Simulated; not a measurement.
## EuF₂: single-point calculation (part 2 of 2)

EuF₂ (defect cell, 21 atoms in the cell); DFT, PBE, plane waves, PAW, Ueff = 6 eV on Eu f, spin-polarised; cutoff 420 eV, 2×2×2 k-mesh, Gaussian smearing of 0.02 eV, collinear spins. Some settings of this run were made unusual or wrong on purpose.

Geometry of the input (Å; fractional positions):
```
0.0000  5.9053  -5.9053
5.9053  5.9053  0.0000
5.9053  0.0000  -5.9053
Eu 0.5063  -0.0202  0.0032
Eu 0.9800  0.5061  0.0031
Eu 0.9986  -0.0016  0.0012
Eu 0.5131  0.5129  0.4865
Eu 0.5062  -0.0203  0.5102
Eu 0.9799  0.5061  0.5101
Eu 1.0090  0.0089  0.4907
F  0.3649  0.8709  0.3818
F  0.8711  0.3647  0.3817
F  0.8818  0.8816  0.3862
F  0.3584  0.9048  0.8681
F  0.9050  0.3583  0.8680
F  0.8818  0.8817  0.8497
F  0.1468  0.1466  0.1158
F  0.0831  0.6286  0.1438
F  0.6287  0.0829  0.1439
F  0.6275  0.6273  0.1388
F  0.1468  0.1466  0.5901
F  0.1577  0.5875  0.6270
F  0.5877  0.1575  0.6270
F  0.6274  0.6272  0.6056
```

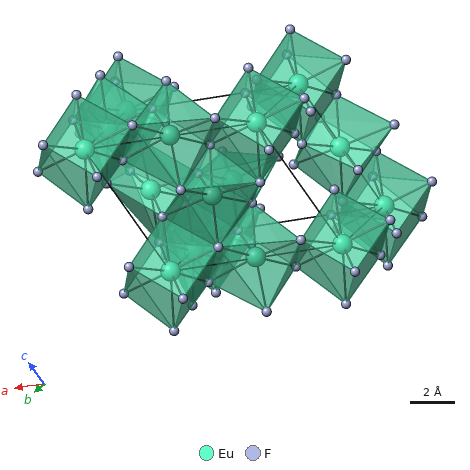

Fig. 1: The structure as given in the input (polyhedral view of the cell of the calculation, seen at an oblique angle; polyhedra are completed across the faces of the cell). An atom can appear more than once, as a periodic image.

Output, continued:
```
--- Forces (eV/Å), atoms counted from 1 ---
  atom   1  Eu     0.00183338    -0.00068960     0.00120459
  atom   2  Eu    -0.00089880    -0.00044325    -0.00167185
  atom   3  Eu     0.00012394     0.00034325    -0.00014035
  atom   4  Eu     0.00017284    -0.00482606    -0.00063633
  atom   5  Eu     0.00081776     0.00002222     0.00171191
  atom   6  Eu    -0.00129512    -0.00025739    -0.00115376
  atom   7  Eu    -0.00013767    -0.00013885     0.00024659
  atom   8  F     -0.00761831     0.01172856    -0.00707325
  atom   9  F      0.00757341     0.01174886     0.00758130
  atom  10  F      0.00360342     0.00308462    -0.00372274
  atom  11  F     -0.00649994    -0.00380677    -0.00577069
  atom  12  F      0.00597814    -0.00424366     0.00578035
  atom  13  F     -0.00404156     0.00289289     0.00368853
  atom  14  F      0.00448166     0.00676274    -0.00464733
  atom  15  F      0.00102274    -0.00876323     0.00125744
  atom  16  F     -0.00150110    -0.00840512    -0.00070160
  atom  17  F      0.00707888     0.00928288    -0.00742130
  atom  18  F     -0.00439153     0.00688839     0.00454437
  atom  19  F      0.00178752    -0.01534465     0.00122878
  atom  20  F     -0.00145645    -0.01543752    -0.00117292
  atom  21  F     -0.00668641     0.00913225     0.00695527
  max |Σ_I F_I| component: 4.69e-4 eV/Å
--- Band table (eV; the first three rows and the last of 16) ---
  k-point 0 ↑: bands = ["-32.6010", "-32.4280", "-32.4046", "-32.3997", "-32.3977", "-32.3895", "-32.2201", "-16.9108", "-16.9092", "-16.8576", "-16.7818", "-16.7365", "-16.6168", "-16.5099", "-16.5047", "-16.4414", "-16.4345", "-15.9576", "-15.8652", "-15.6637", "-15.6507", "-11.5757", "-11.4956", "-11.4597", "-11.4367", "-11.3987", "-11.3521", "-11.3354", "-11.3232", "-11.3129", "-11.2863", "-11.2291", "-11.2139", "-11.1763", "-11.1759", "-11.1383", "-11.1105", "-11.0291", "-10.9925", "-10.9307", "-10.7365", "-10.7023", "0.8997", "0.9359", "0.9783", "1.1099", "1.1880", "1.1927", "1.5333", "1.5669", "1.5740", "1.6512", "1.6734", "1.6737", "1.7376", "1.7832", "1.7949", "1.8457", "1.8748", "1.8755", "1.8771", "1.9647", "2.0053", "2.0299", "2.0870", "2.1026", "2.1769", "2.1929", "2.2223", "2.2559", "2.2584", "2.3167", "2.3963", "2.4474", "2.5891", "2.6009", "2.8590", "2.8867", "2.8981", "2.9108", "2.9456", "2.9817", "3.1888", "3.1919", "6.0385", "6.0629", "6.0634", "6.0754", "6.0803", "6.1467", "6.1938", "6.2066", "6.2133", "6.2213", "6.2320", "6.2405", "6.2445", "6.2522", "6.2631", "6.2649", "6.2707", "6.2712", "6.2776", "6.2787", "6.2817", "6.2876", "6.2957", "6.3001", "6.3017", "6.3250", "6.3352", "6.3415", "6.3429", "6.3491", "6.3559", "6.3583", "6.3723", "6.3742", "6.3769", "6.3772", "6.3814", "6.4295", "6.4472", "6.4816", "6.4897", "6.4920", "6.4935", "6.5100", "6.5141", "6.5374", "6.5898", "6.6062", "6.6886", "8.6047", "10.2532", "10.3783", "10.4755", "10.6539", "11.0345", "11.6985", "11.7343", "11.8799", "11.9036", "11.9596", "12.0020", "12.0814", "12.1237", "12.1254", "12.1602", "12.2210", "12.2644", "12.3190", "12.5770", "12.7016", "12.7041", "12.8118", "13.0979", "13.2398", "13.4516", "13.4526", "13.6121", "13.8943"]
  k-point 1 ↑: bands = ["-32.6011", "-32.4265", "-32.4047", "-32.4019", "-32.3946", "-32.3933", "-32.2207", "-16.8834", "-16.8746", "-16.8427", "-16.7687", "-16.7048", "-16.6418", "-16.5430", "-16.5429", "-16.4853", "-16.4115", "-15.8766", "-15.8113", "-15.7404", "-15.7386", "-11.5815", "-11.4870", "-11.4663", "-11.4103", "-11.3814", "-11.3272", "-11.3257", "-11.2989", "-11.2594", "-11.2199", "-11.1884", "-11.1853", "-11.1708", "-11.1520", "-11.1110", "-11.0943", "-11.0615", "-11.0012", "-10.9607", "-10.8629", "-10.8348", "1.0566", "1.0881", "1.1354", "1.2152", "1.2743", "1.3466", "1.3538", "1.4171", "1.4877", "1.5193", "1.5889", "1.6642", "1.6957", "1.7120", "1.7674", "1.7694", "1.8274", "1.8748", "1.8765", "1.9281", "1.9842", "1.9912", "2.0640", "2.1316", "2.1538", "2.1701", "2.2130", "2.2819", "2.3077", "2.3313", "2.4987", "2.5355", "2.6317", "2.6704", "2.7377", "2.8112", "2.8732", "2.9464", "2.9524", "2.9602", "3.1533", "3.1832", "6.0358", "6.0658", "6.0738", "6.0770", "6.0776", "6.1399", "6.2135", "6.2200", "6.2299", "6.2348", "6.2369", "6.2425", "6.2528", "6.2621", "6.2632", "6.2732", "6.2825", "6.2884", "6.2898", "6.2975", "6.3001", "6.3058", "6.3070", "6.3114", "6.3179", "6.3182", "6.3206", "6.3319", "6.3332", "6.3415", "6.3457", "6.3477", "6.3504", "6.3535", "6.3653", "6.3659", "6.3840", "6.4257", "6.4472", "6.4614", "6.4673", "6.4883", "6.4905", "6.5005", "6.5119", "6.5267", "6.5433", "6.5926", "6.6715", "9.4439", "9.6824", "10.6212", "10.6786", "10.9559", "11.0261", "11.1483", "11.2284", "11.3714", "11.6595", "11.8818", "11.9137", "12.0724", "12.2440", "12.3384", "12.3514", "12.3786", "12.4573", "12.5504", "12.6022", "12.6627", "12.7552", "12.8471", "12.9613", "13.2225", "13.2803", "13.3762", "13.3953", "13.4555"]
  k-point 2 ↑: bands = ["-32.6011", "-32.4267", "-32.4053", "-32.3993", "-32.3978", "-32.3922", "-32.2205", "-16.9045", "-16.8457", "-16.8303", "-16.7249", "-16.7156", "-16.6576", "-16.5572", "-16.5240", "-16.4927", "-16.4602", "-15.9164", "-15.8449", "-15.7298", "-15.6575", "-11.5934", "-11.4739", "-11.4519", "-11.4046", "-11.3669", "-11.3593", "-11.2932", "-11.2834", "-11.2620", "-11.2496", "-11.2304", "-11.2164", "-11.1799", "-11.1458", "-11.1299", "-11.0973", "-11.0413", "-11.0383", "-10.9440", "-10.8872", "-10.7321", "1.0887", "1.1218", "1.1227", "1.2327", "1.2914", "1.3271", "1.3713", "1.4108", "1.4497", "1.4823", "1.5137", "1.6010", "1.6485", "1.6995", "1.7650", "1.7747", "1.8166", "1.8997", "1.9285", "1.9416", "1.9814", "1.9838", "2.0273", "2.1349", "2.1678", "2.1913", "2.2682", "2.2739", "2.3111", "2.3316", "2.5046", "2.5527", "2.5764", "2.6373", "2.8295", "2.8795", "2.9036", "2.9170", "2.9223", "2.9684", "3.1584", "3.1743", "6.0371", "6.0669", "6.0749", "6.0790", "6.0815", "6.1455", "6.1990", "6.2101", "6.2135", "6.2175", "6.2278", "6.2393", "6.2407", "6.2528", "6.2532", "6.2604", "6.2672", "6.2750", "6.2765", "6.2894", "6.2906", "6.3023", "6.3100", "6.3170", "6.3210", "6.3251", "6.3262", "6.3341", "6.3424", "6.3498", "6.3516", "6.3549", "6.3680", "6.3703", "6.3746", "6.3786", "6.3889", "6.4416", "6.4451", "6.4757", "6.4761", "6.4856", "6.4876", "6.5010", "6.5160", "6.5271", "6.5641", "6.5918", "6.6754", "9.4142", "10.1668", "10.1746", "10.6852", "10.8894", "11.0191", "11.0624", "11.1430", "11.3279", "11.7542", "12.0589", "12.0683", "12.1667", "12.2344", "12.3185", "12.3477", "12.4092", "12.4494", "12.4729", "12.6448", "12.7058", "12.7389", "12.7736", "12.9172", "13.0379", "13.0821", "13.2472", "13.4371", "13.5039"]
  k-point 7 ↓: bands = ["-29.4700", "-29.2870", "-29.2661", "-29.2605", "-29.2498", "-29.2481", "-29.0717", "-16.8242", "-16.8179", "-16.7912", "-16.7214", "-16.6733", "-16.6248", "-16.5372", "-16.5188", "-16.4764", "-16.4009", "-15.8263", "-15.7728", "-15.7217", "-15.7172", "-9.3112", "-9.2112", "-9.1873", "-9.1127", "-9.0782", "-9.0288", "-9.0224", "-8.9929", "-8.9723", "-8.9262", "-8.9207", "-8.9199", "-8.8658", "-8.8494", "-8.8228", "-8.8181", "-8.7792", "-8.7141", "-8.6825", "-8.5877", "-8.5458", "1.1539", "1.1845", "1.2201", "1.3354", "1.3747", "1.4501", "1.4514", "1.5336", "1.5982", "1.6453", "1.7022", "1.7970", "1.8029", "1.8062", "1.8803", "1.8959", "1.9648", "1.9742", "1.9990", "2.0322", "2.1148", "2.1157", "2.1872", "2.2173", "2.2639", "2.2777", "2.3359", "2.3679", "2.3792", "2.4628", "2.5898", "2.6265", "2.7277", "2.7523", "2.8272", "2.9322", "2.9448", "3.0406", "3.0895", "3.1054", "3.2099", "3.2447", "9.6574", "9.8778", "11.0278", "11.1137", "11.4363", "11.4399", "11.5729", "11.6813", "11.9253", "12.2106", "12.7201", "12.7308", "12.8980", "12.9977", "13.1985", "13.2567", "13.2877", "13.3101", "13.3944", "13.5385", "13.6279", "13.6620", "13.6969", "13.8738", "13.9035", "14.0590", "14.1224", "14.3185", "14.3416", "14.4913", "14.6433", "14.8525", "14.9536", "15.1045", "15.1118", "15.2445", "15.6311", "15.7396", "15.7429", "15.8987", "15.9602", "16.0198", "16.1222", "16.1847", "16.2989", "16.4416", "16.5459", "16.6488", "16.6600", "16.6676", "16.6733", "16.7103", "16.7469", "16.7552", "16.7830", "16.7905", "16.8466", "16.8745", "16.8877", "16.8910", "16.9019", "16.9103", "16.9126", "16.9286", "16.9290", "16.9522", "16.9559", "16.9581", "16.9652", "16.9713", "16.9803", "16.9804", "16.9823", "16.9870", "16.9921", "17.0024", "17.0096", "17.0126"]
Occupation matrices written to [file]
settings of this run that can trade accuracy for cost: basis.ecutrho_ratio < 4. Do not mix this run's numbers with those of runs without the same settings; the input reference describes each key
```

What the run reported:

- outcome: converged
- electrons treated: 217
- free energy: −72719.9099 eV
- Fermi energy: 7.647 eV
- gap on the k-point mesh: 1.92 eV
- net moment of the cell: 49.00 μB
- integrated absolute moment: 49.44 μB
- largest force (length of the vector): 0.016 eV/Å
- wall time: 18 s (CPU time 1.9 min)
- peak memory: 2.7 GiB

The input was spoiled on purpose: a density cutoff below the usual four times the waves' (`basis.ecutrho_ratio`). The run converged; whether the setting changed the result can't be told without a sound run beside it. Warnings of the run: the cutoff is below the recommended one.

Hardware: 8 threads of Intel Xeon Platinum 8375C (Ice Lake). The host was shared with other jobs. The program was a development build.
